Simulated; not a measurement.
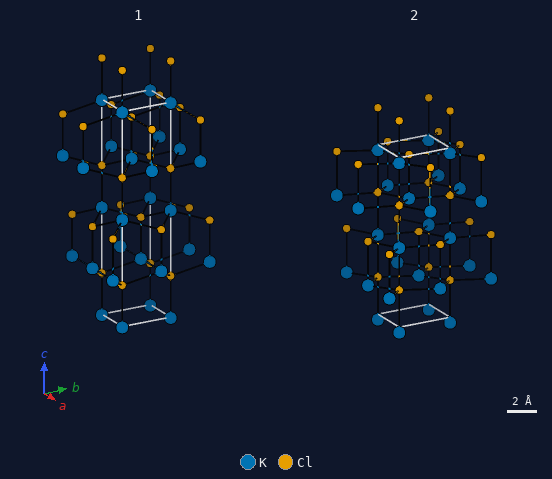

Two geometries of crystalline KCl (built on the 4H polytype type), drawn at one scale. One is the start of a relaxation, the other its converged end. Style: ball-and-stick. Shown: the cell of the calculation, slightly off an axis.

All numbers below come from an electronic-structure code, DFT, r2SCAN+rVV10, plane waves, PAW. Set-up: plane-wave cutoff 500 eV; k-point mesh 6 × 6 × 2; occupations fermi dirac; smearing width 0.03 eV; no spin polarisation; cell and atoms relaxed; force threshold 0.01 eV/Å; at most 120 steps.

> Which of the two is the end point?

Structure 2 is the relaxed one. The largest moves relative to the cell, 0.41 Å, are those of Cl atoms. Largest moves by element: Cl 0.41 Å, K 0.40 Å. The volume changes by −13.2 %, with a = b 4.996 → 5.245 Å (+5.0 %), c 15.456 → 12.177 Å (−21.2 %). Among the contacts that change: Cl–K 4.703 → 3.030 Å, Cl–K 3.000 → 3.170 Å, Cl–K 3.025 → 3.059 Å, Cl–K 3.008 → 3.029 Å. New near contacts form, among them: Cl–K (4.70 → 3.03 Å). Among the angles between lasting bonds that change: K–Cl–K 106.4° → 88.4°, Cl–K–Cl 106.4° → 88.4°, Cl–K–Cl 106.5° → 88.9°. The space group stays P6_3mc (No. 186). The energy falls by 0.339 eV per cell of the calculation in 9 accepted moves (10 points after the start). The largest force component goes from 0.016 to 0.0026 eV/Å. The pressure goes from 0.07 to 0.00 GPa. The SCF was repeated once at an unchanged geometry on a basis and grid sized afresh for the cell, which shifted the energy by 0.7 meV per cell of the calculation at most. Cost: 2.4 min on 4 threads of Arm Neoverse V1, on a shared host, peak memory 1.7 GiB.
